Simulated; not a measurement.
## Cs2SnI6: field-gradient calculation (part 2 of 2)

Continued. System: Cs2SnI6 (Fm-3m, 9 atoms in the cell). Method: DFT, PBE, plane-wave PAW, default files, with spin-orbit coupling, frozen cores; cutoff 420 eV, 5×5×5 k-mesh, Fermi–Dirac smearing of 0.02 eV. It belongs to a series of runs on one base structure; here: spin-orbit coupling at the relaxed positions.

Output, continued:
```
  k-point 2: bands = ["-40.1264", "-40.1264", "-40.1264", "-40.1264", "-40.1264", "-40.1264", "-40.1263", "-40.1263", "-40.1262", "-40.1262", "-40.1261", "-40.1261", "-39.9985", "-39.9985", "-39.9984", "-39.9984", "-39.9984", "-39.9984", "-39.9984", "-39.9984", "-39.9983", "-39.9983", "-39.9982", "-39.9982", "-38.4248", "-38.4248", "-38.4247", "-38.4247", "-38.4245", "-38.4245", "-38.4245", "-38.4245", "-38.4244", "-38.4244", "-38.4244", "-38.4244", "-38.3658", "-38.3658", "-38.3657", "-38.3657",
      "-38.3655", "-38.3655", "-38.3654", "-38.3654", "-38.3653", "-38.3653", "-38.3653", "-38.3653", "-38.2563", "-38.2563", "-38.2563", "-38.2563", "-38.2563", "-38.2563", "-38.2562", "-38.2562", "-38.2561", "-38.2561", "-38.2561", "-38.2561", "-17.2183", "-17.2183", "-17.2183", "-17.2183", "-16.1908", "-16.1908", "-16.1908", "-16.1908", "-16.1616", "-16.1616", "-15.7235", "-15.7235", "-15.7223", "-15.7223", "-7.3643", "-7.3643", "-6.9094", "-6.9094", "-6.6627", "-6.6627",
      "-6.6564", "-6.6564", "-6.4813", "-6.4813", "-6.4801", "-6.4801", "-3.7095", "-3.7095", "-3.6996", "-3.6996", "-2.1393", "-2.1393", "-2.1171", "-2.1171", "-2.1151", "-2.1151", "-2.0868", "-2.0868", "-1.8672", "-1.8672", "1.0767", "1.0767", "1.6943", "1.6943", "1.8866", "1.8866", "2.4295", "2.4295", "2.4602", "2.4602", "2.8898", "2.8898", "3.0462", "3.0462", "3.2614", "3.2614", "3.3536", "3.3536", "3.4643", "3.4643",
      "3.5647", "3.5647", "3.9775", "3.9775", "4.0280", "4.0280", "4.2220", "4.2220", "4.4692", "4.4692", "4.5422", "4.5422", "4.6965", "4.6965", "5.6721", "5.6721", "8.1275", "8.1275", "9.4980", "9.4980", "9.6719", "9.6719", "9.7974", "9.7974", "9.8817", "9.8817", "9.9002", "9.9002", "9.9076", "9.9076", "10.4456", "10.4456", "10.4462", "10.4462", "10.6851", "10.6851", "11.0447", "11.0447", "11.0608", "11.0608",
      "11.0676", "11.0676"]
  k-point 9: bands = ["-40.1264", "-40.1264", "-40.1264", "-40.1264", "-40.1263", "-40.1263", "-40.1263", "-40.1263", "-40.1262", "-40.1262", "-40.1261", "-40.1261", "-39.9985", "-39.9985", "-39.9984", "-39.9984", "-39.9984", "-39.9984", "-39.9984", "-39.9984", "-39.9983", "-39.9983", "-39.9983", "-39.9983", "-38.4248", "-38.4248", "-38.4247", "-38.4247", "-38.4246", "-38.4246", "-38.4246", "-38.4246", "-38.4244", "-38.4244", "-38.4244", "-38.4244", "-38.3658", "-38.3658", "-38.3657", "-38.3657",
      "-38.3655", "-38.3655", "-38.3655", "-38.3655", "-38.3653", "-38.3653", "-38.3653", "-38.3653", "-38.2563", "-38.2563", "-38.2563", "-38.2563", "-38.2563", "-38.2563", "-38.2562", "-38.2562", "-38.2562", "-38.2562", "-38.2561", "-38.2561", "-17.2183", "-17.2183", "-17.2183", "-17.2183", "-16.1908", "-16.1908", "-16.1908", "-16.1908", "-16.1617", "-16.1617", "-15.7232", "-15.7232", "-15.7225", "-15.7225", "-7.3228", "-7.3228", "-6.8530", "-6.8530", "-6.7470", "-6.7470",
      "-6.7069", "-6.7069", "-6.5258", "-6.5258", "-6.4410", "-6.4410", "-3.6972", "-3.6972", "-3.6923", "-3.6923", "-2.1187", "-2.1187", "-2.0986", "-2.0986", "-2.0930", "-2.0930", "-2.0828", "-2.0828", "-1.7724", "-1.7724", "1.3388", "1.3388", "1.5694", "1.5694", "1.7863", "1.7863", "2.3239", "2.3239", "2.4802", "2.4802", "2.8378", "2.8378", "3.1426", "3.1426", "3.2524", "3.2524", "3.3822", "3.3822", "3.4861", "3.4861",
      "3.5889", "3.5889", "3.6916", "3.6916", "3.8269", "3.8269", "4.1138", "4.1138", "4.2406", "4.2406", "4.3571", "4.3571", "4.4956", "4.4956", "6.0102", "6.0102", "8.8077", "8.8077", "9.2267", "9.2267", "9.5439", "9.5439", "10.3592", "10.3592", "10.5660", "10.5660", "10.5764", "10.5764", "10.6585", "10.6585", "10.7089", "10.7089", "10.7708", "10.7708", "10.8462", "10.8462", "11.4129", "11.4129", "11.4303", "11.4303",
      "11.5246", "11.5246"]
--- Löwdin populations: 9 sites ---
  site symbol       q [e]
     0     Cs      8.2913
     1     Cs      8.2913
     2     Sn     13.4952
     3      I     17.2664
     4      I     17.2664
     5      I     17.2664
     6      I     17.2664
     7      I     17.2664
     8      I     17.2664
  spilling = 0.002417 (of n_electrons = 134.000000)
```

File populations.tsv:
```
# site	symbol	l	j	q
# orbitals = lowdin
# n_electrons = 134.000000
# spilling = 0.002417
0	Cs	0_5S	0.5	1.996462
0	Cs	0_6S	0.5	0.301171
0	Cs	1_5P	0.5	1.998278
0	Cs	1_5P	1.5	3.995344
1	Cs	0_5S	0.5	1.996462
1	Cs	0_6S	0.5	0.301171
1	Cs	1_5P	0.5	1.998278
1	Cs	1_5P	1.5	3.995344
2	Sn	0_5S	0.5	1.417079
2	Sn	1_5P	0.5	0.744146
2	Sn	1_5P	1.5	1.335015
2	Sn	2_4D	1.5	3.999582
2	Sn	2_4D	2.5	5.999405
3	I	0_5S	0.5	1.926798
3	I	1_5P	0.5	1.854534
3	I	1_5P	1.5	3.485515
3	I	2_4D	1.5	3.999831
3	I	2_4D	2.5	5.999723
4	I	0_5S	0.5	1.926798
4	I	1_5P	0.5	1.854534
4	I	1_5P	1.5	3.485515
4	I	2_4D	1.5	3.999831
4	I	2_4D	2.5	5.999723
5	I	0_5S	0.5	1.926798
5	I	1_5P	0.5	1.854534
5	I	1_5P	1.5	3.485515
5	I	2_4D	1.5	3.999831
5	I	2_4D	2.5	5.999723
6	I	0_5S	0.5	1.926798
6	I	1_5P	0.5	1.854534
6	I	1_5P	1.5	3.485515
6	I	2_4D	1.5	3.999831
6	I	2_4D	2.5	5.999723
7	I	0_5S	0.5	1.926798
7	I	1_5P	0.5	1.854534
7	I	1_5P	1.5	3.485515
7	I	2_4D	1.5	3.999831
7	I	2_4D	2.5	5.999723
8	I	0_5S	0.5	1.926798
8	I	1_5P	0.5	1.854534
8	I	1_5P	1.5	3.485515
8	I	2_4D	1.5	3.999831
8	I	2_4D	2.5	5.999723
```

File rho_z.tsv:
```
# z_ang	rho[e/angstrom^3]	m_x[e/angstrom^3]	m_y[e/angstrom^3]	m_z[e/angstrom^3]	m_norm[e/angstrom^3]
# format = dft-planar-average/11
# lattice	0.000000000	5.815000000	5.815000000
# lattice	5.815000000	0.000000000	5.815000000
# lattice	5.815000000	5.815000000	0.000000000
# sites	9
# site	55	2.907500000	2.907500000	2.907500000
# site	55	8.722500000	8.722500000	8.722500000
# site	50	0.000000000	0.000000000	0.000000000
# site	53	2.892998582	5.815000000	5.815000000
# site	53	5.815000000	2.892998582	5.815000000
# site	53	8.737001418	5.815000000	5.815000000
# site	53	5.815000000	8.737001418	5.815000000
# site	53	5.815000000	5.815000000	2.892998582
# site	53	5.815000000	5.815000000	8.737001418
0.000000	2.590247e-1	0.000000e0	0.000000e0	0.000000e0	0.000000e0
0.137061	2.502771e-1	0.000000e0	0.000000e0	0.000000e0	0.000000e0
0.274122	2.278902e-1	0.000000e0	0.000000e0	0.000000e0	0.000000e0
0.411183	2.011584e-1	0.000000e0	0.000000e0	0.000000e0	0.000000e0
0.548243	1.802183e-1	0.000000e0	0.000000e0	0.000000e0	0.000000e0
0.685304	1.718835e-1	0.000000e0	0.000000e0	0.000000e0	0.000000e0
0.822365	1.786386e-1	0.000000e0	0.000000e0	0.000000e0	0.000000e0
0.959426	1.992546e-1	0.000000e0	0.000000e0	0.000000e0	0.000000e0
1.096487	2.307568e-1	0.000000e0	0.000000e0	0.000000e0	0.000000e0
1.233548	2.792361e-1	0.000000e0	0.000000e0	0.000000e0	0.000000e0
1.370609	3.633916e-1	0.000000e0	0.000000e0	0.000000e0	0.000000e0
1.507670	4.922284e-1	0.000000e0	0.000000e0	0.000000e0	0.000000e0
1.644730	6.468603e-1	0.000000e0	0.000000e0	0.000000e0	0.000000e0
1.781791	7.908365e-1	0.000000e0	0.000000e0	0.000000e0	0.000000e0
1.918852	8.890590e-1	0.000000e0	0.000000e0	0.000000e0	0.000000e0
2.055913	9.189896e-1	0.000000e0	0.000000e0	0.000000e0	0.000000e0
2.192974	8.741192e-1	0.000000e0	0.000000e0	0.000000e0	0.000000e0
2.330035	7.637574e-1	0.000000e0	0.000000e0	0.000000e0	0.000000e0
2.467096	6.127142e-1	0.000000e0	0.000000e0	0.000000e0	0.000000e0
2.604156	4.568611e-1	0.000000e0	0.000000e0	0.000000e0	0.000000e0
2.741217	3.305330e-1	0.000000e0	0.000000e0	0.000000e0	0.000000e0
2.878278	2.477032e-1	0.000000e0	0.000000e0	0.000000e0	0.000000e0
3.015339	1.953848e-1	0.000000e0	0.000000e0	0.000000e0	0.000000e0
3.152400	1.545922e-1	0.000000e0	0.000000e0	0.000000e0	0.000000e0
3.289461	1.195356e-1	0.000000e0	0.000000e0	0.000000e0	0.000000e0
3.426522	9.136382e-2	0.000000e0	0.000000e0	0.000000e0	0.000000e0
3.563582	6.991626e-2	0.000000e0	0.000000e0	0.000000e0	0.000000e0
3.700643	5.453688e-2	0.000000e0	0.000000e0	0.000000e0	0.000000e0
3.837704	4.430609e-2	0.000000e0	0.000000e0	0.000000e0	0.000000e0
3.974765	3.845089e-2	0.000000e0	0.000000e0	0.000000e0	0.000000e0
4.111826	3.658711e-2	0.000000e0	0.000000e0	0.000000e0	0.000000e0
4.248887	3.845089e-2	0.000000e0	0.000000e0	0.000000e0	0.000000e0
4.385948	4.430609e-2	0.000000e0	0.000000e0	0.000000e0	0.000000e0
4.523009	5.453688e-2	0.000000e0	0.000000e0	0.000000e0	0.000000e0
4.660069	6.991626e-2	0.000000e0	0.000000e0	0.000000e0	0.000000e0
4.797130	9.136382e-2	0.000000e0	0.000000e0	0.000000e0	0.000000e0
4.934191	1.195356e-1	0.000000e0	0.000000e0	0.000000e0	0.000000e0
5.071252	1.545922e-1	0.000000e0	0.000000e0	0.000000e0	0.000000e0
5.208313	1.953848e-1	0.000000e0	0.000000e0	0.000000e0	0.000000e0
5.345374	2.477032e-1	0.000000e0	0.000000e0	0.000000e0	0.000000e0
5.482435	3.305330e-1	0.000000e0	0.000000e0	0.000000e0	0.000000e0
5.619495	4.568611e-1	0.000000e0	0.000000e0	0.000000e0	0.000000e0
5.756556	6.127142e-1	0.000000e0	0.000000e0	0.000000e0	0.000000e0
5.893617	7.637574e-1	0.000000e0	0.000000e0	0.000000e0	0.000000e0
6.030678	8.741192e-1	0.000000e0	0.000000e0	0.000000e0	0.000000e0
6.167739	9.189896e-1	0.000000e0	0.000000e0	0.000000e0	0.000000e0
6.304800	8.890590e-1	0.000000e0	0.000000e0	0.000000e0	0.000000e0
6.441861	7.908365e-1	0.000000e0	0.000000e0	0.000000e0	0.000000e0
6.578921	6.468603e-1	0.000000e0	0.000000e0	0.000000e0	0.000000e0
6.715982	4.922284e-1	0.000000e0	0.000000e0	0.000000e0	0.000000e0
6.853043	3.633916e-1	0.000000e0	0.000000e0	0.000000e0	0.000000e0
6.990104	2.792361e-1	0.000000e0	0.000000e0	0.000000e0	0.000000e0
7.127165	2.307568e-1	0.000000e0	0.000000e0	0.000000e0	0.000000e0
7.264226	1.992546e-1	0.000000e0	0.000000e0	0.000000e0	0.000000e0
7.401287	1.786386e-1	0.000000e0	0.000000e0	0.000000e0	0.000000e0
7.538348	1.718835e-1	0.000000e0	0.000000e0	0.000000e0	0.000000e0
7.675408	1.802183e-1	0.000000e0	0.000000e0	0.000000e0	0.000000e0
7.812469	2.011584e-1	0.000000e0	0.000000e0	0.000000e0	0.000000e0
7.949530	2.278902e-1	0.000000e0	0.000000e0	0.000000e0	0.000000e0
8.086591	2.502771e-1	0.000000e0	0.000000e0	0.000000e0	0.000000e0
```

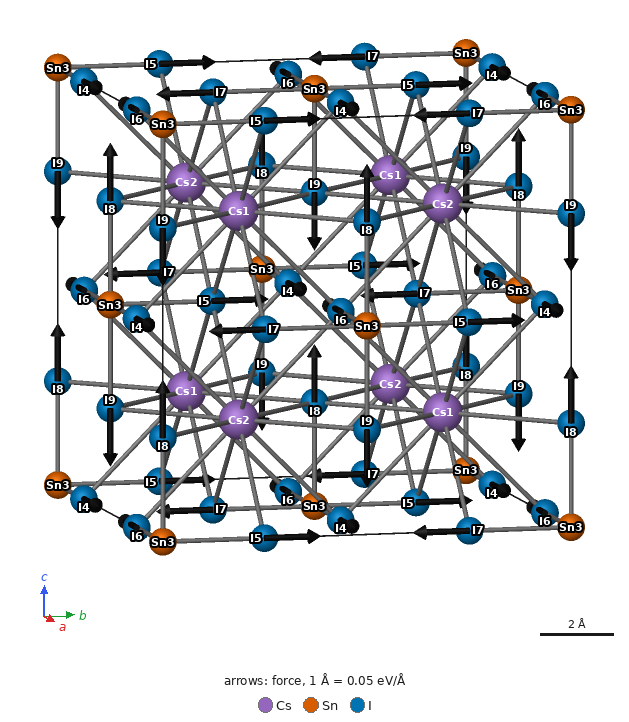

Fig. 1: Forces on the atoms as black arrows (ball-and-stick view of the cell 4 times as large as that of the calculation, set on its symmetry axes, seen slightly off an axis; atoms are numbered from 1 in the order of the input). The largest act on all 6 I atoms (0.08 eV/Å). The geometry is not a stationary point of this energy.

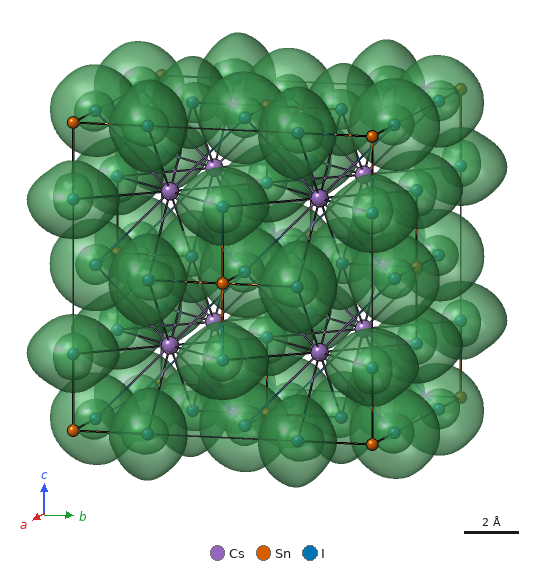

Fig. 2: Isosurface of the ELF at 0.6 (green), seen slightly off an axis. Only the valence region is drawn (cores and ρ < 0.01 e/Å³ removed). Sticks mark near contacts. The outline is the cell set on symmetry axes. Along the contacts the grid gives the following. Sn–I (2.89 Å): the ELF is about 0.60 at the midpoint. Cs–I (4.11 Å): the ELF peaks at about 0.85 in the valence shell of I, 1.3 Å from its nucleus, and drops to about 0.05 between the two atoms, which marks a largely ionic contact. In a PAW calculation such maps are meaningful between the atoms, not at the nuclei.

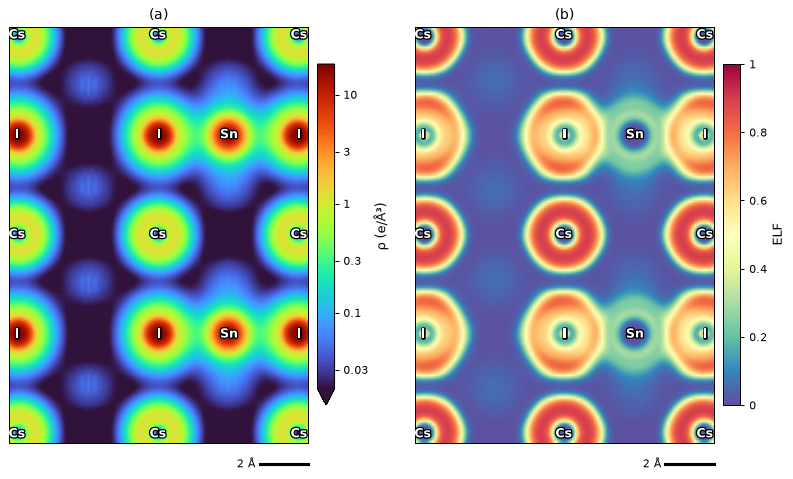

Fig. 3: (a) valence charge density (pseudo); (b) ELF on the (110) plane of the conventional cell. Atoms in the plane: Cs, Sn and I. Sn–I (2.89 Å): ρ at the midpoint is about 0.35 e/Å³; the ELF is about 0.60 at the midpoint. Away from the nuclei the density in this plane falls to 0.005 e/Å³ at its lowest. The strong features right at Cs lie inside the PAW spheres (semicore, d or f shells) and say nothing about bonding.

This output came from the following input.

Input file:
```yaml
crystal:
  lattice:
    - [0.0, 5.815, 5.815]
    - [5.815, 0.0, 5.815]
    - [5.815, 5.815, 0.0]
  atoms:
    - { symbol: Cs, position: [0.25, 0.25, 0.25] }
    - { symbol: Cs, position: [0.75, 0.75, 0.75] }
    - { symbol: Sn, position: [0.0, 0.0, 0.0] }
    - { symbol: I, position: [0.7512468975, 0.2487531025, 0.2487531025] }
    - { symbol: I, position: [0.2487531025, 0.7512468975, 0.2487531025] }
    - { symbol: I, position: [0.2487531025, 0.7512468975, 0.7512468975] }
    - { symbol: I, position: [0.7512468975, 0.2487531025, 0.7512468975] }
    - { symbol: I, position: [0.2487531025, 0.2487531025, 0.7512468975] }
    - { symbol: I, position: [0.7512468975, 0.7512468975, 0.2487531025] }
kpoints:
  mp_grid: { grid: [5, 5, 5] }
scf:
  occupations: { method: fermi_dirac, width: 0.02 }
hamiltonian:
  xc: pbe
  pseudopotentials: { kind: paw_fr, frozen_core: stored }
output:
  forces: true
  stress: true
  populations: true
  efg:
    quadrupole_moments_barn: { Cs: -0.00343, Sn: -0.132, I: -0.68822 }
  write_density: true
  write_potential: true
  elf: true
  volumetric_format: npy
magnetization:
  noncollinear: true
  spin_orbit: true
```

Run as:
```bash
dft run input.yaml --threads 4 --pin off --max-ram 8192MiB --backend cpu --events-out ev --progress --plain --runs-dir out
```

Summary:

- outcome: converged
- space group (tolerance 0.01 Å): Fm-3m (225)
- electrons treated: 134
- free energy: −62480.4199 eV
- Fermi energy: 4.929 eV
- net moment of the cell: 0.00 μB
- integrated absolute moment: 0.00 μB
- pressure: 1.23 GPa
- field gradient V_zz (10²¹ V/m²): Cs 0.0000, Cs 0.0000, Sn 0.0000, I 51.50, I 51.50, I 51.50, I 51.50, I 51.50 (the first 8 of 9 sites)
- largest force (length of the vector), held atoms and coordinates included: 0.081 eV/Å
- hardware: 4 threads of AMD EPYC (Zen 3), 189 GiB of memory available, shared host
- wall time: 3 min (CPU time 11 min)
- peak memory: 3.8 GiB
